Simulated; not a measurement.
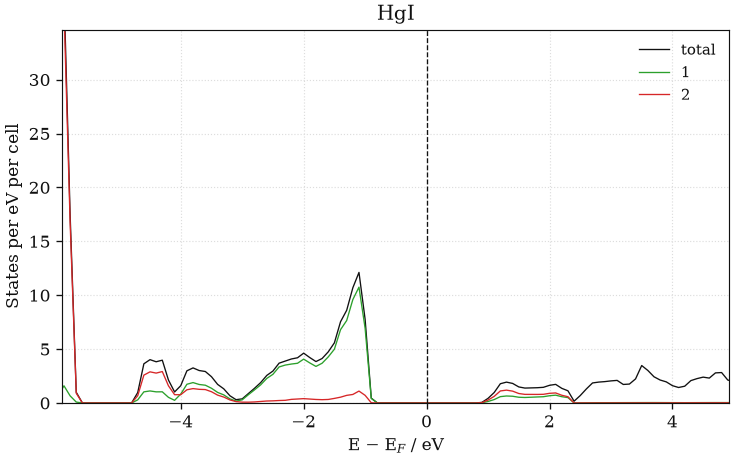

Density of states. Energies are counted from the Fermi level. The partial curves are projected on Löwdin-orthogonalised atomic shells; they sum to less than the total at higher energies, where shells without a projector contribute.

System: HgI, space group I4/mmm, 4 atoms in the cell.

Computed with an electronic-structure code: DFT PBE, scalar-relativistic, plane waves, PAW, no spin polarisation, 8×8×8 k mesh, 420 eV cutoff.

Question: Assign each number in the legend. The candidates: Hg, I.

Answer: 1 is I; 2 is Hg.

Question: Is there a gap at the Fermi level, and how wide?

Answer: There is a gap; over the k points computed it is 1.75 eV.

Spin-orbit coupling is left out, which matters for Hg and I.

Timing: the PBE single point behind this (4 atoms in its input) took 3.5 min on one thread of Intel Xeon at 2.5 GHz (Skylake/Cascade Lake), with a peak memory of 0.97 GiB. The host was shared, so the time is rough. The program was a development build.
